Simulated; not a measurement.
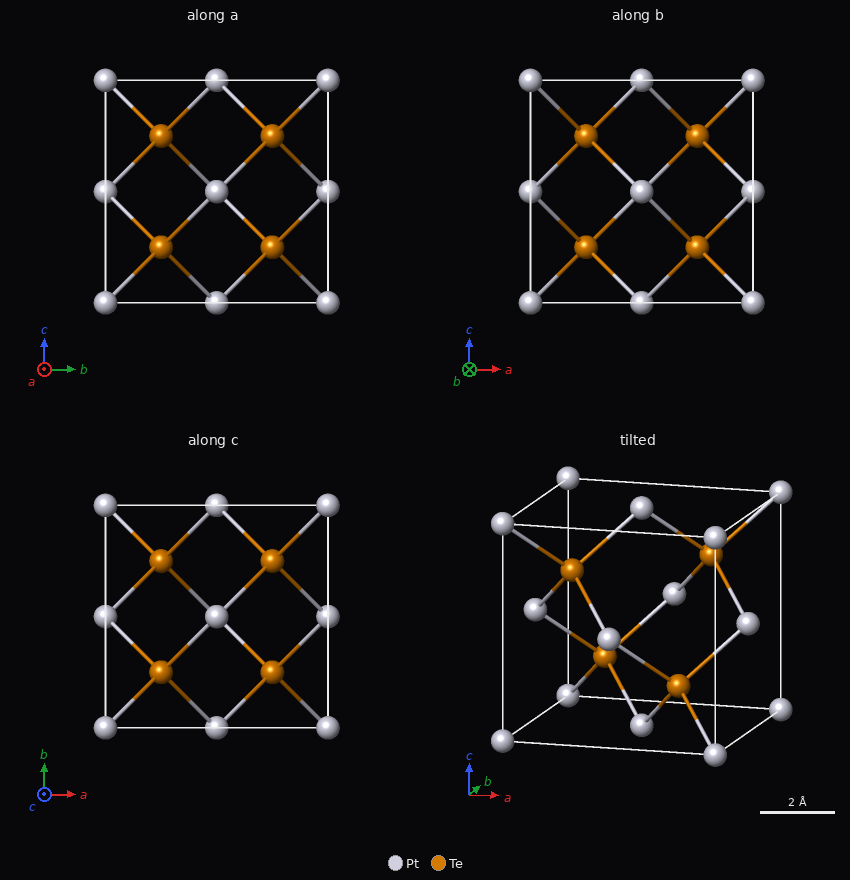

Drawn in the ball-and-stick manner and seen along the a axis, along the b axis, along the c axis and slightly off an axis. The conventional unit cell is drawn as a box.

Lattice parameters: a = 6.031 Å, b = 6.031 Å, c = 6.031 Å, α = 90.00°, β = 90.00°, γ = 90.00°. Put a along x and b in the xy plane.

> Give the structure in the form of a POSCAR file.

```
Pt Te
1.0
     6.031    0.000    0.000
     0.000    6.031    0.000
     0.000    0.000    6.031
Pt Te
4 4
Direct
  0.0000 0.0000 0.0000
  0.0000 0.5000 0.5000
  0.5000 0.0000 0.5000
  0.5000 0.5000 0.0000
  0.2500 0.2500 0.7500
  0.2500 0.7500 0.2500
  0.7500 0.2500 0.2500
  0.7500 0.7500 0.7500
```

Provenance: a structure type filled with these elements by a generator (whether the compound takes this form wasn't checked). The final geometry of a relaxation with the program, DFT, PBE, PAW with the program's default frozen-core files, scalar-relativistic is shown.

Timing: the run behind this (2 atoms in its input) took 29 s of wall time on one thread (processor not recorded). The program was a development build.
